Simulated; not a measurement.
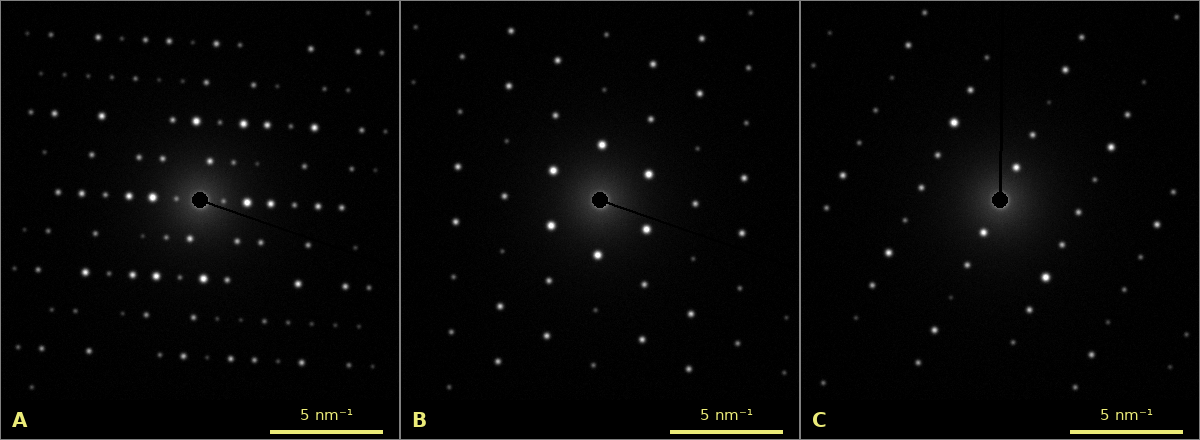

Kinematic electron diffraction patterns (200 kV, B = 0.5 Å², same scale, each along a low-index zone) of three structures of composition S, each relaxed at zero pressure with DFT r2SCAN, scalar-relativistic, plane waves, PAW.

The structures (standard cells):
1. R-3m (No. 166), a = 3.390 Å, c = 18.307 Å (hexagonal axes), 9 atoms; generated start, possibly hypothetical
2. P3_121 (No. 152), a = 4.654 Å, c = 4.394 Å (hexagonal axes), 3 atoms; generated start, possibly hypothetical
3. R-3m (No. 166), a = 6.542 Å, c = 28.170 Å (hexagonal axes), 36 atoms; generated start, possibly hypothetical

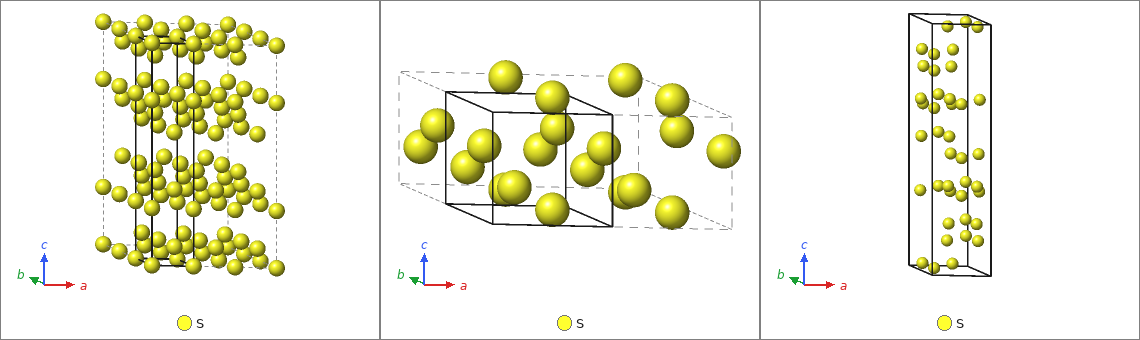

Drawings of the structures 1 to 3, from left to right (each may span several cells).

> Which pattern belongs to which structure, and along which zone?

A is structure 3 along [100] or an equivalent direction: oblique net of 0 0 3 at d = 9.39 Å and 0 -1 1 at d = 5.55 Å, 78.6° apart (some points of this net are extinct or too weak to see). B is structure 2 along [001]: hexagonal net of 1 -1 0 at d = 4.03 Å and 1 0 0 at d = 4.03 Å, 60.0° apart. C is structure 1 along [100] or an equivalent direction: oblique net of 0 0 3 at d = 6.10 Å and 0 -1 1 at d = 2.90 Å, 80.9° apart (some points of this net are extinct or too weak to see).

> Rank the structures by their computed energy.

Structure 2 (P3_121, 27.47 Å³ an atom) is the lowest of these; structure 3 (R-3m, 29.00 Å³ an atom) lies about 170 meV an atom higher; structure 1 (R-3m, 20.25 Å³ an atom) lies about 510 meV an atom higher. These are static energies at 0 K; other structures, not shown, may lie lower still.

Run times: 3 timed runs behind this (r2SCAN cell relaxation; inputs of 3 to 12 atoms) took 42 s to 3.8 min of wall time each, on one thread (processor not recorded). The program was a development build.
